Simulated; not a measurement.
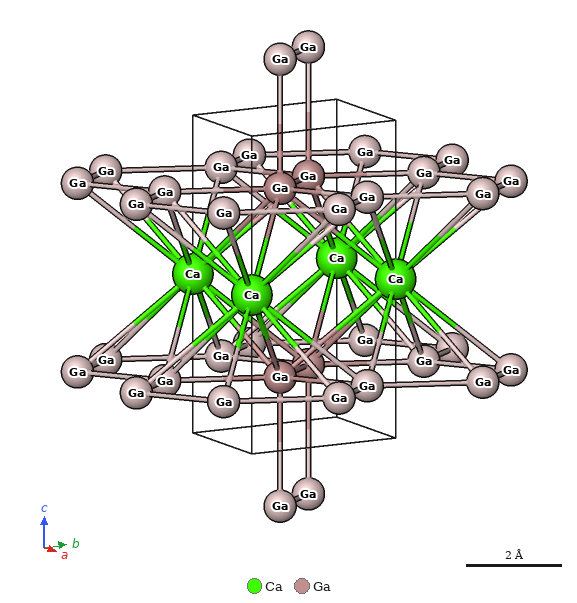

View slightly off an axis, drawn as a ball-and-stick model. The simulation cell is outlined; an atom on or near a face, edge or corner is repeated at each equivalent position. Periodic images bonded to atoms of the box are shown as well, in fainter colours.

```
CELL_PARAMETERS angstrom
4.40068 0.00000 0.00000
-2.20034 3.81110 0.00000
0.00000 0.00000 6.74439
ATOMIC_POSITIONS crystal
Ca 0.00000 0.00000 0.50000
Ga 0.33333 0.66667 0.79679
Ga 0.66667 0.33333 0.79679
Ga 0.66667 0.33333 0.20321
Ga 0.33333 0.66667 0.20321
```

The calculation used DFT PBE, scalar-relativistic, plane waves, PAW, with an energy cutoff of 420 eV, k-points on a 12×12×6 grid, Gaussian smearing of 0.1 eV, no spin polarisation.

What net charge does each kind of atom have (Bader)?

Ca +1.32 e; Ga -0.33 e.

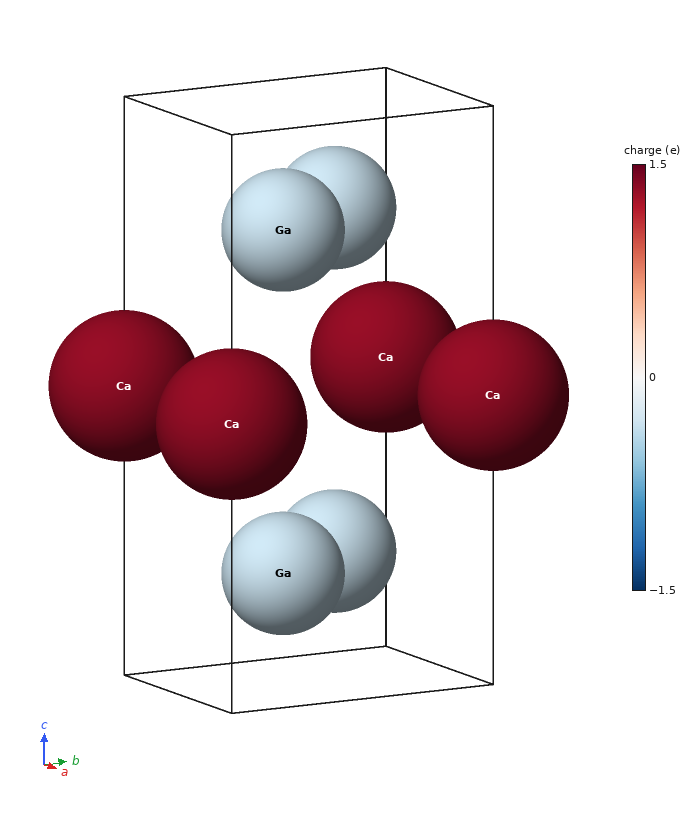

The atoms coloured by those charges.

The structure comes from a random cell made by a generator, so it need not be a real form of the compound. Earlier steps of the study may have refined or changed the cell and positions. It was the input of a calculation with the program.

Timing: the PBE single point behind this (5 atoms in its input) took 93 s of wall time on one thread of Arm Neoverse V1, with a peak memory of 0.65 GiB. Command: `dft run input.yaml --threads 1 --pin off --max-ram 2560MiB --backend cpu --events-out ev --progress --plain --runs-dir out`. The host was shared, and the program was a development build.
